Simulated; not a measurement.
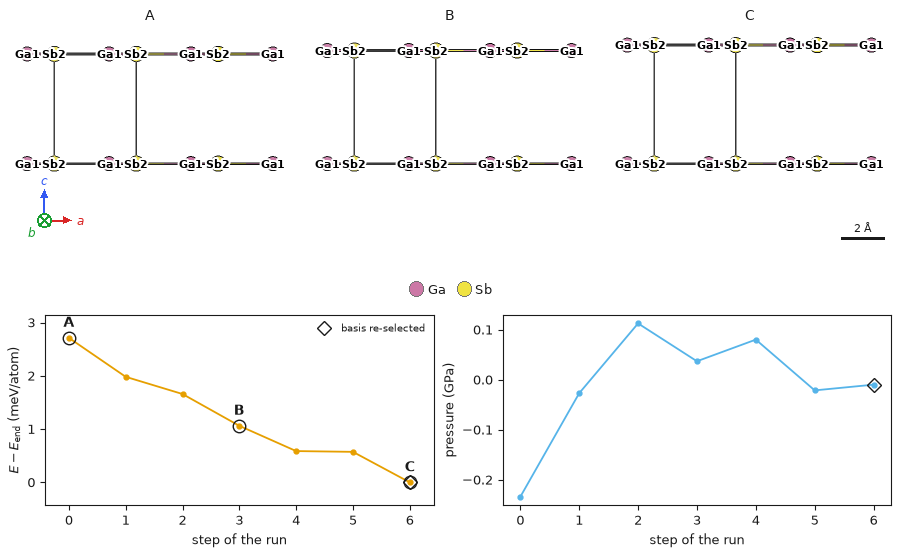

Frames of a relaxation of a crystal of GaSb (a generated structure, set up in P-6m2), marked on the history of the run. The picture is a ball-and-stick view of the cell of the calculation, repeated 2 × 1 × 1 with one cell outlined, seen along the b axis.

Level of theory: DFT PBE, scalar-relativistic, plane waves, PAW. Settings: plane-wave cutoff 420 eV; k-point mesh 12 × 12 × 12; occupations gaussian; smearing width 0.1 eV; no spin polarisation; cell and atoms relaxed; force threshold 0.01 eV/Å; at most 80 steps.

**Describe the path.**

No atom moves by more than 0.005 Å relative to the cell. The volume changes by +6.7 %, with a = b 4.479 → 4.450 Å (−0.6 %), c 5.194 → 5.613 Å (+8.1 %). Among the contacts that change: Ga1–Sb2 2.586 → 2.569 Å. The space group stays P-6m2 (No. 187). The energy falls by 2.7 meV per atom in 5 accepted moves (6 points after the start). All forces vanish by symmetry, so only the cell relaxes. The pressure goes from −0.23 to −0.01 GPa. The SCF was repeated once at an unchanged geometry on a basis and grid sized afresh for the cell, which shifted the energy by 0.6 meV per atom at most. Cost: 3.4 min on 1 thread of Intel(R) Xeon(R) Processor @ 2.70GHz (shared host), peak memory 0.59 GiB. Energy changes below include the shifts from bases selected anew. From step 0 to 3: volume +1.8 %, energy −1.7 meV per atom. From step 3 to 6: volume +4.8 %, energy −1.1 meV per atom.

```tsv
step	E − E(0), meV/atom	pressure, GPa	volume, Å³/atom	note
0	0.00	-0.23	45.119	
1	-0.73	-0.03	44.918	
2	-1.05	0.11	45.017	
3	-1.65	0.04	45.945	
4	-2.12	0.08	47.964	
5	-2.14	-0.02	48.138	
6	-2.71	-0.01	48.138	same geometry, new basis
```
